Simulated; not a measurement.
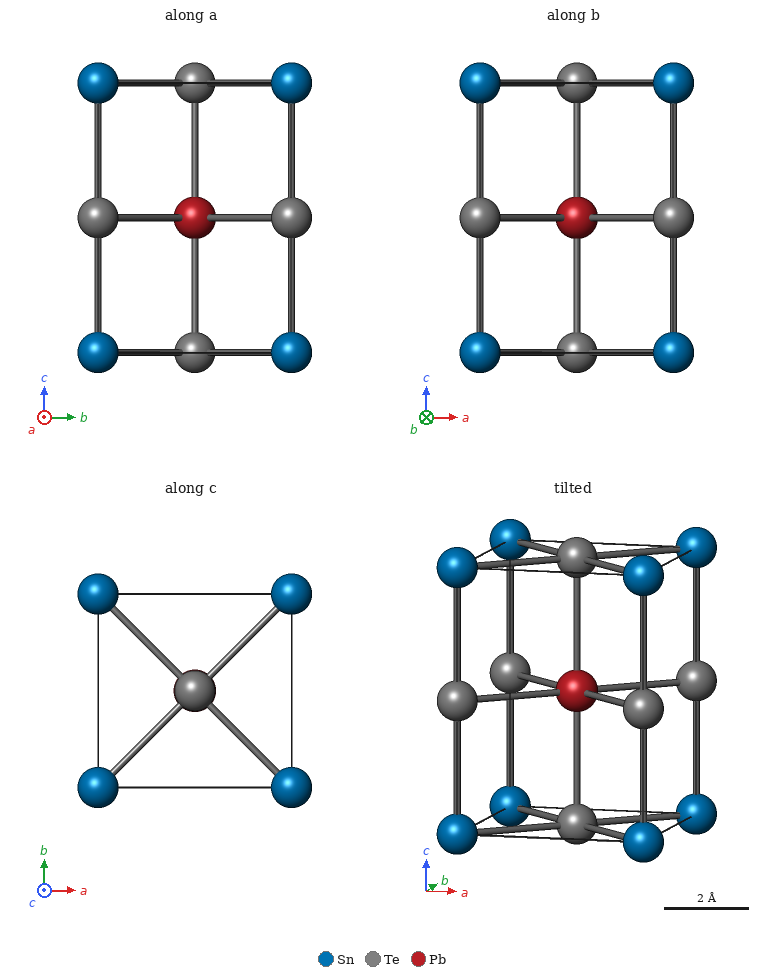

The image is a ball-and-stick drawing of a crystal, viewed along the a axis, along the b axis, along the c axis and slightly off an axis. The wireframe shows the conventional unit cell.

Lattice parameters: a = 4.640 Å, b = 4.640 Å, c = 6.463 Å, α = 90.00°, β = 90.00°, γ = 90.00°. Put a along x and b in the xy plane.

> Reconstruct the structure as a POSCAR file.

```
Sn Te Pb
1.0
     4.640    0.000    0.000
     0.000    4.640    0.000
     0.000    0.000    6.463
Sn Te Pb
1 2 1
Direct
  0.0000 0.0000 0.0000
  0.0000 0.0000 0.5000
  0.5000 0.5000 0.0000
  0.5000 0.5000 0.5000
```

The cell started as a structure type filled with these elements by a generator (whether the compound takes this form wasn't checked). The cell was then strained or its atoms displaced on purpose. A calculation with the program used it as input.

The r2SCAN single point behind this (4 atoms in its input) took 3.4 s of wall time on 4 threads (processor not recorded). Command: `dft run input.yaml --threads 4 --pin off --max-ram 3686MiB --backend cpu --events-out ev --progress --plain --runs-dir out`. The program was a development build.
